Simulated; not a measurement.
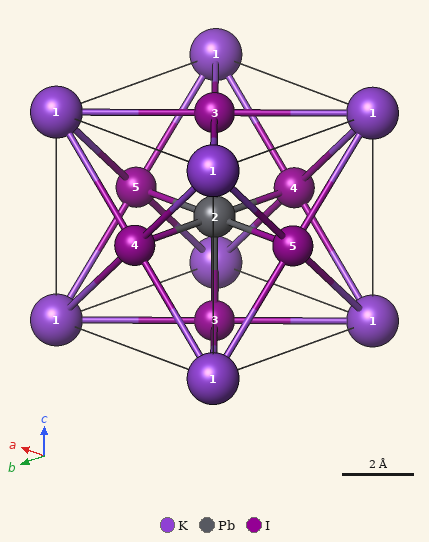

Figure 1. The structure as given in the input (ball-and-stick view of the cell of the calculation, seen at an oblique angle; atoms are numbered from 1 in the order of the input). Near neighbours in the crystal (not all of them lie inside the picture): K has 12 I at 4.47 Å; Pb has 6 I at 3.16 Å; I has 4 K at 4.47 Å and 2 Pb at 3.16 Å.

Single-point calculation of KPbI3 (part 1 of 2)

The run: single-point calculation of KPbI3 (5 atoms in the cell). Method and program: DFT, HSE06, plane waves, PAW, no spin polarisation (unnamed code).

The structure was built on a prototype by a generator; it need not be a known phase. The geometry comes from this level: r2SCAN (a point of a series of strains). Figures and captions count atoms from 1; the log counts them from 0 in places.

## What the program printed
```
Warning: output.stress: scf.convergence.dr2_threshold = 1e-7 eV (the SCF's general default) is looser than the 5e-10 eV advised for a printed stress (1e-10 eV for each atom of the cell: 5). What an SCF threshold leaves in a stress goes as its square root, and in the free energy as the threshold itself, and one threshold admits the most on a small cell: of the crystals measured, under no hybrid functional and no lock of the moments, on runs that ended without the residual-converged pass, on stresses that held no estimate of that error, the worst erred by over 100 MPa in a component at 1e-7 eV an atom and by under 5 at 1e-10. Set scf.convergence.dr2_threshold to 5e-10 eV or tighter. The threshold is an SCF's pass mark: one that does not reach it within its budget of iterations ends unconverged, or closes short of it on a stop that the run arms, and scf.convergence.dr2_threshold's page says what that costs each kind of run
Warning: output.stress: scf.exx.energy_threshold = 1e-6 eV is looser than the 5e-8 eV advised for a stress under a hybrid functional (1e-8 eV for each atom of the cell: 5). Every SCF of the exchange loop can meet its threshold on dr2 while the loop round them stops early: no threshold on dr2 bounds what that leaves in the stress. Set scf.exx.energy_threshold to 5e-8 eV or tighter. The threshold is the loop's pass mark: a loop that does not reach it within its budget of cycles ends unconverged, and scf.exx.energy_threshold's page has the law
scf.n_extra_bands = 5 over 37 filled bands (N_el = 74.0): the run solves 42 bands
Engine: dft, x86_64-unknown-linux-gnu
Pseudopotentials: kind: paw
Pseudopotential: K, paw, valence charge 9, recommended cutoff 420 eV (normal), K.paw
Pseudopotential: Pb, paw, valence charge 14, recommended cutoff 420 eV (normal), Pb.paw
Pseudopotential: I, paw, valence charge 17, recommended cutoff 420 eV (normal), I.paw
Functional definition: HSE06
  parameter a = 0.25
  parameter omega = 0.11/bohr
  exchange = pbe_x - a*pbe_x_sr(omega) + a*exact_x_sr(omega)
  correlation = pbe_c
davidson cushion auto → on  (no smearing: the cushion is to keep the highest requested band from converging to the state above it; pin scf.eigensolver.cushion to override)
Crystal: 5 atoms, lattice volume = 253.358 Å³
Basis set: ecut = 420 eV, 4945 PW (Γ), exchange–correlation on 90×90×90 points (8 copies of the dense FFT grid, shifted against one another)
Bands: 42, of which v1, the nominal top of the filled ones, is band 37 counted from 1 (36 counted from 0)
Symmetry: 48 space group operations
Space group: Pm-3m (ITA 221), of the structure as read, at distance tolerance 6.3e-5 Å
k-points: 4 of 8
Non-local potential: K, projectors of the file, l = 0: 3, l = 1: 2, l = 2: 2
Non-local potential: Pb, projectors of the file, l = 0: 2, l = 1: 2, l = 2: 2, l = 3: 2
Non-local potential: I, projectors of the file, l = 0: 2, l = 1: 2, l = 2: 2, l = 3: 2
PAW form: soft (Blöchl's): semilocal exchange-correlation on the pseudo side does not see the compensation charge
PAW frozen core: K, regenerated for the run's functional, and the local potential with it (the file was generated under x = pbe(κ = 0.804, μ = 0.2195149727645171), c = pbe(β = 0.06672455060314922))
PAW frozen core: Pb, regenerated for the run's functional, and the local potential with it (the file was generated under x = pbe(κ = 0.804, μ = 0.2195149727645171), c = pbe(β = 0.06672455060314922))
PAW frozen core: I, regenerated for the run's functional, and the local potential with it (the file was generated under x = pbe(κ = 0.804, μ = 0.2195149727645171), c = pbe(β = 0.06672455060314922))
PAW one-centre angular grid: K, 110 points (default); XC on 64 Gauss nodes
PAW one-centre angular grid: Pb, 590 points (default); XC on 64 Gauss nodes
PAW one-centre angular grid: I, 590 points (default); XC on 96 Gauss nodes
Initial density: superposition of atomic densities (neutral atoms: chi_scale 0, normalization atom), corrected by the library's trained network
Initial wavefunctions: pseudopotential atomic-orbital guess
Functional: x = pbe(κ = 0.804, μ = 0.2195149727645171), c = pbe(β = 0.06672455060314922), warm-up for x = pbe(κ = 0.804, μ = 0.2195149727645171) + 0.25 (exact − pbe) at short range (hse, ω = 0.20786987370883472 Å⁻¹), c = pbe(β = 0.06672455060314922); HSE06 as pw.x's `hse` composes it (authors' and Libxc's form: `xc: wpbeh`)
SCF iter   1: F=—  HF=-35986.732830 eV  |F-HF|=—  |Δ(HF+E_count)|=         —  Δρ=3.28e-3  dr2=4.92e-2  ethr=1.77e-3  ⟨swp⟩=12.0  Hψ=684  notcnv=0
preconditioner: auto → none  [insulator: Δε(μ)=1.390 eV  Ē_g=12.625 eV  n_scr=56 (ndim 8)  ℏωp=15.1 eV  f_vac=0.258]
iter 2 solved again at ethr=4.98e-6 eV; its pass at ethr=6.65e-5 eV (dr2=3.69e-3 eV) is discarded
SCF iter   2: F=—  HF=-35986.721624 eV  |F-HF|=—  |Δ(HF+E_count)|=   1.12e-2  Δρ=1.33e-3  dr2=3.64e-3  ethr=4.98e-6  ⟨swp⟩=3.8  Hψ=862  notcnv=0  defer=4
SCF iter   3: F=—  HF=-35986.721319 eV  |F-HF|=—  |Δ(HF+E_count)|=   3.04e-4  Δρ=5.37e-4  dr2=5.48e-4  ethr=4.93e-6  ⟨swp⟩=3.8  Hψ=431  notcnv=0  defer=4
SCF iter   4: F=-35986.721432 eV  HF=-35986.721422 eV  |F-HF|=1.01e-5  |Δ(HF+E_count)|=   1.03e-4  Δρ=1.08e-4  dr2=1.23e-5  ethr=7.41e-7  ⟨swp⟩=6.5  Hψ=459  notcnv=0  defer=3
SCF 1 stopped early in 4 iterations: F = -35986.721432 eV  dr2 = 1.23e-5
  greatest PAW one-centre occupation: 0.999 electrons in one spin orbital (limit 2), on the I atom at site 2 (counted from 0), in its partial waves of l = 2
Initial density: handed on by an earlier stage of this run
Initial wavefunctions: those handed on with the density
Functional: x = pbe(κ = 0.804, μ = 0.2195149727645171) + 0.25 (exact − pbe) at short range (hse, ω = 0.20786987370883472 Å⁻¹), c = pbe(β = 0.06672455060314922); HSE06 as pw.x's `hse` composes it (authors' and Libxc's form: `xc: wpbeh`)
Exchange kernel: α = 0.2500, screened, ω = 0.2079 Å⁻¹, Wigner–Seitz truncation, v(0) = 994.7485 eV·Å³, q-mesh 2×2×2, nearest image of the exchange supercell L = 12.66 Å, pair-density grid 30×30×30, without the augmentation charges, whose exchange is taken in its separable form by FFT convolution over the k-point mesh (sized by the pseudopotential files, 45×45×45 at the most), smooth part of the exact exchange by density-matrix convolution
Frozen-core exchange: fock
SCF iter   1: F=—  HF=-36005.541681 eV  |F-HF|=—  |Δ(HF+E_count)|=         —  Δρ=2.71e-3  dr2=2.14e-2  ethr=1.66e-7  ⟨swp⟩=10.8  Hψ=925  notcnv=0
preconditioner: auto → none  [insulator: Δε(μ)=1.967 eV  Ē_g=9.483 eV  n_scr=56 (ndim 8)  ℏωp=11.9 eV  f_vac=0.254]
SCF iter   2: F=—  HF=-36005.534433 eV  |F-HF|=—  |Δ(HF+E_count)|=   7.25e-3  Δρ=8.61e-4  dr2=2.37e-3  ethr=1.66e-7  ⟨swp⟩=5.5  Hψ=607  notcnv=0
SCF iter   3: F=—  HF=-36005.543698 eV  |F-HF|=—  |Δ(HF+E_count)|=   9.27e-3  Δρ=4.54e-4  dr2=4.20e-4  ethr=1.66e-7  ⟨swp⟩=6.5  Hψ=660  notcnv=0  defer=1
SCF iter   4: F=—  HF=-36005.543625 eV  |F-HF|=—  |Δ(HF+E_count)|=   7.30e-5  Δρ=7.29e-5  dr2=1.87e-5  ethr=1.66e-7  ⟨swp⟩=4.0  Hψ=469  notcnv=0
SCF iter   5: F=-36005.543741 eV  HF=-36005.543743 eV  |F-HF|=1.80e-6  |Δ(HF+E_count)|=   1.18e-4  Δρ=3.18e-5  dr2=2.64e-6  ethr=8.73e-9  ⟨swp⟩=5.5  Hψ=539  notcnv=0  defer=4
SCF 2 stopped early in 5 iterations: F = -36005.543741 eV  dr2 = 2.64e-6
  greatest PAW one-centre occupation: 0.999 electrons in one spin orbital (limit 2), on the I atom at site 4 (counted from 0), in its partial waves of l = 2
hybrid outer 1: dexx = +1.027e-2 eV, tail = 3.89e-5 eV
Exchange kernel: α = 0.2500, screened, ω = 0.2079 Å⁻¹, Wigner–Seitz truncation, v(0) = 994.7485 eV·Å³, q-mesh 2×2×2, nearest image of the exchange supercell L = 12.66 Å, pair-density grid 30×30×30, without the augmentation charges, whose exchange is taken in its separable form by FFT convolution over the k-point mesh (sized by the pseudopotential files, 45×45×45 at the most), smooth part of the exact exchange by density-matrix convolution
Frozen-core exchange: fock
SCF iter   1: F=—  HF=-36005.543457 eV  |F-HF|=—  |Δ(HF+E_count)|=         —  Δρ=2.57e-5  dr2=2.12e-6  ethr=2.63e-7  ⟨swp⟩=4.2  Hψ=408  notcnv=0
preconditioner: auto → none  [insulator: Δε(μ)=1.950 eV  Ē_g=9.457 eV  n_scr=56 (ndim 8)  ℏωp=11.9 eV  f_vac=0.259]
SCF iter   2: F=—  HF=-36005.543457 eV  |F-HF|=—  |Δ(HF+E_count)|=   4.40e-7  Δρ=1.07e-5  dr2=1.80e-7  ethr=2.37e-9  ⟨swp⟩=5.5  Hψ=526  notcnv=0  defer=1
SCF iter   3: F=—  HF=-36005.543457 eV  |F-HF|=—  |Δ(HF+E_count)|=   4.66e-7  Δρ=3.33e-6  dr2=2.41e-8  ethr=1.65e-10  ⟨swp⟩=5.2  Hψ=504  notcnv=0  defer=5
SCF iter   4: F=-36005.543457 eV  HF=-36005.543457 eV  |F-HF|=1.38e-10  |Δ(HF+E_count)|=   4.98e-9  Δρ=9.14e-7  dr2=1.71e-9  ethr=2.74e-11  ⟨swp⟩=3.8  Hψ=427  notcnv=0  defer=1
SCF 3 converged in 4 iterations: F = -36005.543457 eV  dr2 = 1.71e-9
  Residual-converged pass: ⟨swp⟩=3.2  Hψ=413  notcnv=0  max |occ|·‖R‖ = 2.4e-6 eV (tolerance 2.4e-6 eV)  dr2=1.66e-9  dr2_onsite=1.24e-10  max |Δocc| = 0.0e0
```

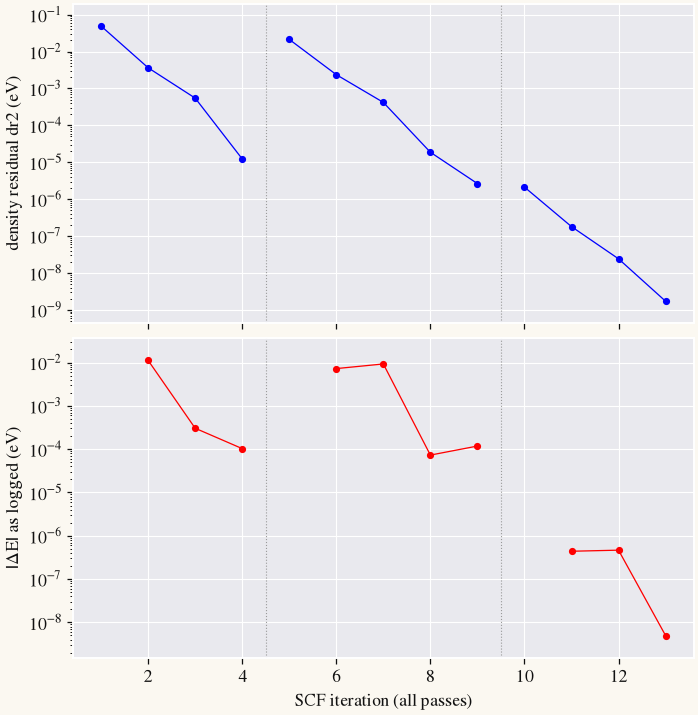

Figure 2. Convergence of the self-consistent field: density residual dr2 and size of the energy change against the SCF iteration. The run starts with a semilocal functional; after that each stretch between dotted lines is one SCF of the hybrid functional between two exact rebuilds of the exchange operator by the outer loop. Early passes are stopped at a loose threshold. The passes take 4, 5 and 4 iterations.

```
hybrid outer 2: dexx = +4.801e-7 eV, tail = 1.42e-8 eV, Δε = 3.94e-3 eV (about 1.04e-4 eV left of the loop's levels)
the search or the solves at the SCF's close seem to have found levels that the self-consistency loop had missed (the run counts 1). By its estimate they hold under 1e-12 electrons; where the run keeps them, the occupations were computed again with them
NSCF: frozen V_eff on 4 k-points
hybrid SCF converged: 2 outer / 9 inner (+4 warm-up), last move |dexx| = 4.80e-7 eV, tail = 1.42e-8 eV
Stability not checked: this state was not tested for a lower state beside it, because the functional holds exact exchange (a hybrid, or Hartree-Fock), whose exchange loop this test does not read (fock_operator; see scf.lower_state_search)
Free energy (F): -36005.543457 eV
Frozen-core exchange: fock
Harris-Foulkes:  -36005.543457 eV  (|F-HF|=1.38e-10)
Internal energy: -36005.543457 eV  (E = F + TS)
E sigma→0 (E₀):  -36005.543457 eV
Fermi energy:    2.958330 eV
--- Per-component energies (eV) ---
  E_band       = -1653.096090
  E_kinetic    = 1105.279280
  E_local      = -9537.371019  (includes V_loc(G=0)·N_el)
  E_nonlocal   = 90.554184
  E_hartree    = 4567.717498
  E_xc         = -593.546478
  E_vxc        = -545.466860  (∫ρ·V_xc dr)
  E_exx        = -205.976499  (= α·E_x^exact, valence–valence)
  E_paw        = -25594.491102  (= ΣΔE_a)
  E_vpaw       = -1489.574321  (= ΣTr[D̂ρ^β])
  E_aug_tail   = -0.000012  (compensation charges beyond the density's cutoff)
  E_ewald      = -5836.826533
  E_core_change = -0.882779  (= ΣΔE_core)
  E_smearing   = -0.000000  (= −TS)
  E_closure    = 0.000001  (closes the sum)
  Σ components = -36005.543457   (vs F -36005.543457, Δ=-7.28e-12)
--- Forces (eV/Å), atoms counted from 1 ---
  atom   1  K      0.00000000    -0.00000000     0.00000000
  atom   2  Pb     0.00000000     0.00000000    -0.00000000
  atom   3  I     -0.00000000     0.00000000     0.00000000
  atom   4  I     -0.00000000    -0.00000000    -0.00000000
  atom   5  I     -0.00000000     0.00000000     0.00000000
  max |Σ_I F_I| component: 1.65e-23 eV/Å
--- Stress (GPa, compression-positive) ---
        1.071944      -0.000000       0.000000
       -0.000000       1.071944       0.000000
        0.000000       0.000000       1.071944
  P = ⅓ Tr σ = 1.0719 GPa (10.719 kbar)
--- Band table (eV) ---
  k-point 0: bands = ["-43.6147", "-43.6146", "-43.6146", "-43.5864", "-43.5864", "-43.5864", "-43.5860", "-43.5860", "-43.5860", "-43.5248", "-43.5248", "-43.5248", "-43.5243", "-43.5243", "-43.5243", "-30.4567", "-15.7279", "-15.7279", "-15.6571", "-15.6571", "-15.6571", "-12.5518", "-12.5518", "-12.5518", "-10.4703", "-9.5726", "-9.5726", "-4.4374", "-1.0227", "-1.0227", "-1.0227", "1.3859", "1.3859", "1.3859", "1.4864", "1.4864", "1.4864", "6.1730", "8.2908", "8.2908", "8.5658", "8.5658"]
  k-point 1: bands = ["-43.6147", "-43.6146", "-43.6144", "-43.5864", "-43.5862", "-43.5862", "-43.5862", "-43.5862", "-43.5860", "-43.5248", "-43.5248", "-43.5248", "-43.5243", "-43.5243", "-43.5243", "-30.4567", "-15.7278", "-15.7187", "-15.6578", "-15.6578", "-15.6571", "-12.5541", "-12.5516", "-12.5516", "-10.2231", "-9.8516", "-9.5704", "-5.1065", "-0.8717", "-0.8717", "0.6574", "1.1319", "1.1319", "1.2663", "1.4398", "1.4398", "1.8886", "5.6879", "7.7046", "7.8631", "8.9397", "8.9397"]
```

The HSE06 single point behind this (5 atoms in its input) took 96 s of wall time on 4 threads of Intel Xeon at 2.5 GHz (Skylake/Cascade Lake), with a peak memory of 1.7 GiB. The command was `dft run input.yaml --threads 4 --pin off --max-ram 4608MiB --backend cpu --events-out ev --progress --plain --runs-dir out`. The host was shared with other jobs. The unnamed code was a development build.
